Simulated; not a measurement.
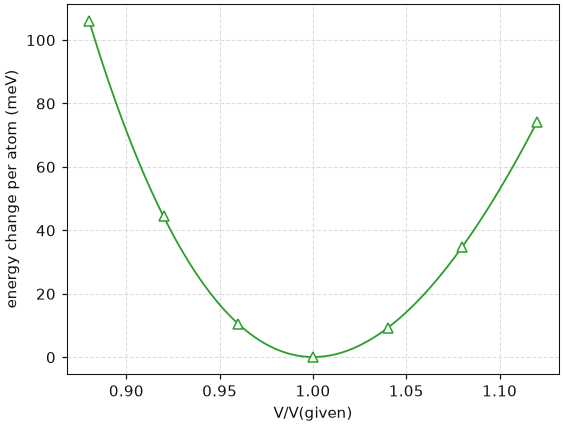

The picture above shows the energy change per atom against V/V(given) for Ti, space group Fm-3m (No. 225).

The given structure:
```xyz
1
Lattice="0.0000 2.0544 2.0544 2.0544 0.0000 2.0544 2.0544 2.0544 0.0000" Properties=species:S:1:pos:R:3 pbc="T T T"
Ti    0.0000    0.0000    0.0000
```

How it was computed, with an electronic-structure code: plane-wave DFT, scalar-relativistic PAW made under PBE with cores redone for the functional, no dispersion; the given relaxed cell is scaled uniformly, energy at zero smearing counts from the unscaled cell, pressure at the given Fermi-Dirac smearing is positive in compression. Level: r2SCAN, spin-polarised. The state reached is without moments.

wave cutoff 500 eV; smearing width 0.05 eV; k mesh 15×15×15.

V(given) is 17.34 Å³/atom.

From this curve and the settings, what does the calculation give for the pressure at the same points?

The pressure falls from 17.79 GPa at V/V(given) 0.88 to −10.37 GPa at 1.12, and changes sign near 1.00.

```
V/V(given)  pressure (GPa)
      0.88           17.79
      0.92           10.87
      0.96            5.02
      1.00            0.09
      1.04           -4.04
      1.08           -7.48
      1.12          -10.37
```

Note: search for a lower magnetic state is off.

Run times: 7 timed runs behind this (r2SCAN equation of state) took 8.5 to 13 s of wall time each (median 9.8 s), on 2 threads of Arm Neoverse V1. Launch command: `dft run input.yaml --threads 2 --pin off --max-ram 6144MiB --backend cpu --events-out ev --progress --plain --runs-dir out`. The hosts were shared with other jobs. The program was a development build.
